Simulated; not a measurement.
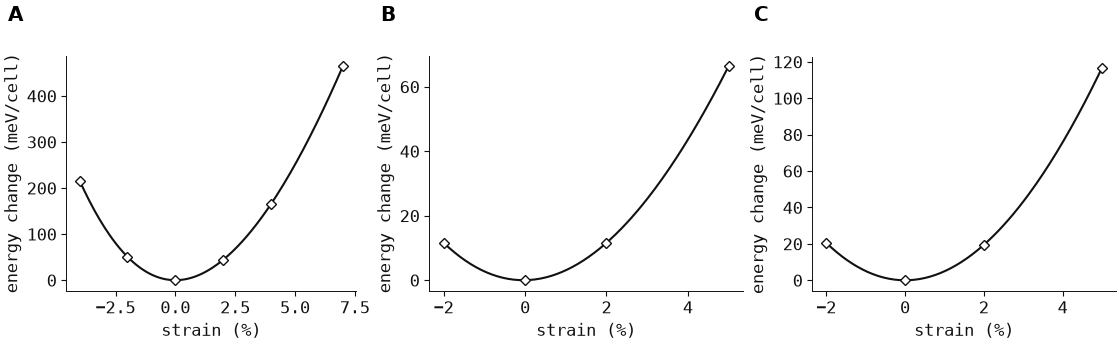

Each panel shows the energy change against strain for one of these solids: SiC, P-6m2 (No. 187), strain kind biaxial; Y₂C, P-3m1 (No. 164), strain kind along x; Zr₂CF₂, P-3m1 (No. 164), strain kind along x.

Computed with an electronic-structure code: a free-standing sheet under strain in its plane, atoms relaxed at each strain, energy counts from the given unstrained cell, the sheet is isolated along c, plane waves with PAW datasets, Γ-centred k mesh. Level: PBE with D3(BJ), no spin polarisation.

Which panel belongs to which solid?

A is SiC (energy change from 0 meV/cell to 464 meV/cell); B is Y₂C (energy change from 0.00 meV/cell to 66.35 meV/cell); C is Zr₂CF₂ (energy change from 0 meV/cell to 117 meV/cell).

For SiC, limits of the calculation: odd k mesh can miss points on the zone edge; structure snapped to symmetry.

Time and hardware: 14 timed runs behind this (inputs of 2 to 5 atoms) took 7.3 s to 1.9 min of wall time each (median 53 s), on one thread (processor not recorded). The program was a development build.
